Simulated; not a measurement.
In₃SbAs₂

```
CELL_PARAMETERS angstrom
4.42749 0.00000 0.00000
0.00000 13.28120 0.00000
0.00000 0.00000 6.25196
ATOMIC_POSITIONS crystal
As 0.00000 0.33173 0.00072
As 0.50000 0.83173 0.50072
In 0.50000 0.32525 0.23927
In 0.00000 0.82525 0.73927
As 0.00000 0.66827 0.00072
As 0.50000 0.16827 0.50072
In 0.50000 0.67475 0.23927
In 0.00000 0.17475 0.73927
Sb 0.50000 0.50000 0.49795
Sb 0.00000 0.00000 0.99795
In 0.50000 0.00000 0.27207
In 0.00000 0.50000 0.77207
```

Space group Imm2; started from the ordered alloy on zincblende lattice prototype, which need not be the ambient phase.

Method: DFT, PBEsol, plane waves, PAW.

The density is the valence pseudo-density of a PAW calculation; it isn't the true density close to the nuclei.

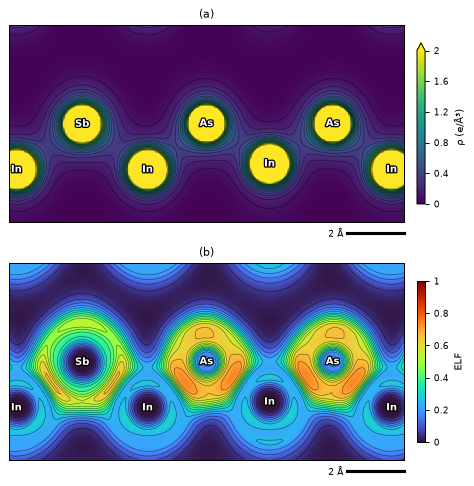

Figure 1. (a) valence electron density; (b) ELF on the (100) plane of the conventional cell.

### What do the fields say about this system?

The section cuts through As, In and Sb sites. In–As (2.65 Å): ρ at the midpoint is about 0.4 e/Å³; the ELF peaks at about 0.75 between the atoms. In–Sb (2.83 Å): ρ is about 0.35 e/Å³ halfway; the ELF peaks at about 0.65 between the atoms. Between the atoms the lowest density in this plane is 0.01 e/Å³.

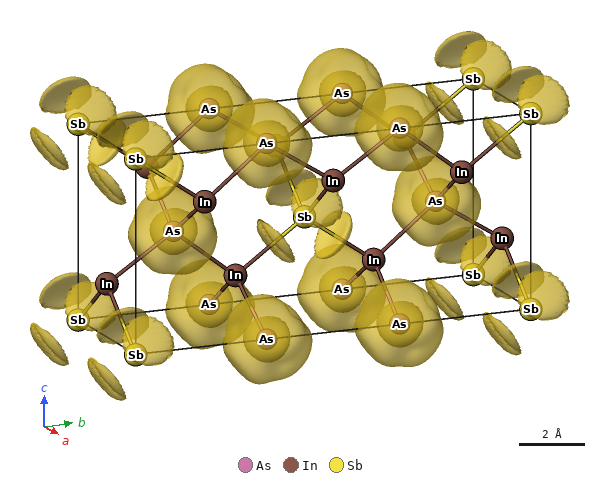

Figure 2. Isosurface of the electron localisation function at 0.6 (yellow), seen slightly off an axis. Only the valence region is drawn (cores and ρ < 0.01 e/Å³ removed). Sticks mark near contacts.

### What do the ELF domains correspond to?

The ELF exceeds this value in eight regions between bonded In–Sb atoms (shared pairs) and four regions on As in which the atom's valence shell and bonds are merged, counted in one cell of 12 atoms. Regions shared between cells count once.


 In–Sb (2.80 Å): the ELF peaks at about 0.65 between the atoms.

Cost: the PBEsol single point behind this (6 atoms in its input) took 29 s of wall time on 4 threads of Arm Neoverse N1, with a peak memory of 0.68 GiB. Command: `dft run input.yaml --threads 4 --pin off --max-ram 4608MiB --backend cpu --events-out ev --progress --plain --runs-dir out`. The host was shared, and the program was a development build.
